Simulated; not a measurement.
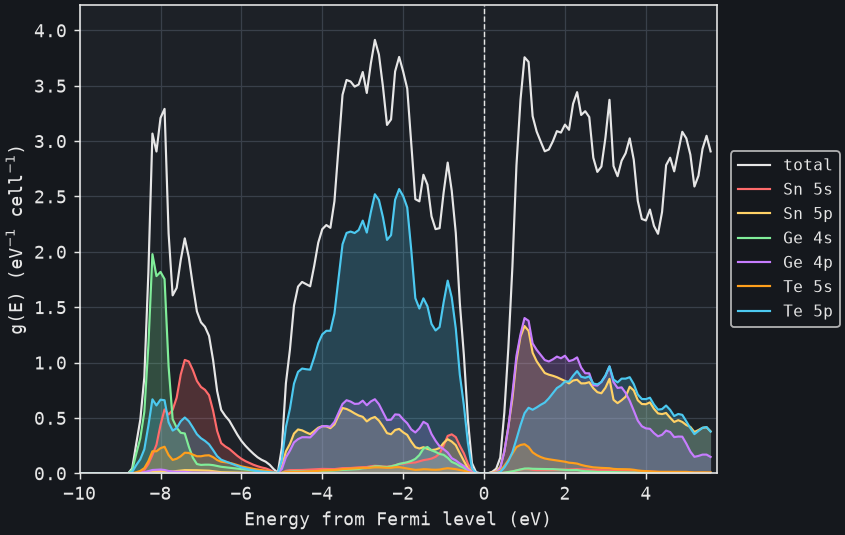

Density of states. Energies are counted from the Fermi level. The partial curves are projected on Löwdin-orthogonalised atomic shells.

The input:

```
crystal:
  lattice:
    - [4.5478799456, 0.0, -0.0158399575]
    - [0.0, 4.370821578, 0.0]
    - [-0.2377923274, 0.0, 6.3120408801]
  atoms:
    - { symbol: Sn, position: [0.5118894522, 0.5, 0.4938179226] }
    - { symbol: Ge, position: [0.9721845581, 0.0, 0.0157332203] }
    - { symbol: Te, position: [0.0397162403, 0.0, 0.4661631508] }
    - { symbol: Te, position: [0.5602098693, 0.5, 0.9822856664] }
basis:
  ecutwfc: 420
kpoints:
  mp_grid: { grid: [8, 8, 6] }
  band_path:
    path:
      - [0.0, 0.0, 0.0]
      - [0.0, 0.5, 0.0]
      - [0.0, 0.5, 0.5]
      - [0.0, 0.0, 0.5]
      - [0.0, 0.0, 0.0]
      - [-0.5, 0.0, 0.5]
      - [-0.5, 0.5, 0.5]
      - [0.0, 0.5, 0.0]
      - [-0.5, 0.5, 0.0]
      - [-0.5, 0.0, 0.0]
      - [0.0, 0.0, 0.0]
    npoints: 14
hamiltonian:
  xc: pbe
scf:
  occupations: { method: gaussian, width: 0.01 }
  n_extra_bands: 10
output:
  forces: true
  stress: true
  eigenvalues: true
  populations: true
  dos: { projected: true, de: 0.02, nscf_kmesh: { grid: [10, 10, 8] } }
  bader: true
  write_density: true
  write_potential: true
  elf: true
  volumetric_format: npy
```

Command:
```bash
dft run input.yaml --threads 1 --pin off --max-ram 2560MiB --backend cpu --events-out ev --progress --plain --runs-dir out
```

### Is there a gap at the Fermi level, and how wide?

There is a gap; over the k points computed it is 0.16 eV.

### What is the character of the states on either side of the gap?

By projected weight, the top eV of the valence band is Te 5p (60 %) and Sn 5s (15 %); the bottom eV of the conduction band is Ge 4p (40 %), Sn 5p (40 %) and Te 5p (15 %).

### How wide is the upper valence band?

The upper group of valence states starts about 8.6 eV under the valence-band top (which lies at −0.1 eV on this axis), with a gap beneath it; it holds about 16 electrons a cell.

The structure is an invented one, so it need not be a known or stable phase. Spin-orbit coupling is left out, which matters for Te.

Time and hardware: the PBE single point behind this (4 atoms in its input) took 6.5 min on one thread of Intel Xeon at 2.5 GHz (Skylake/Cascade Lake), with a peak memory of 1 GiB. The host was shared with other jobs. The program was a development build.
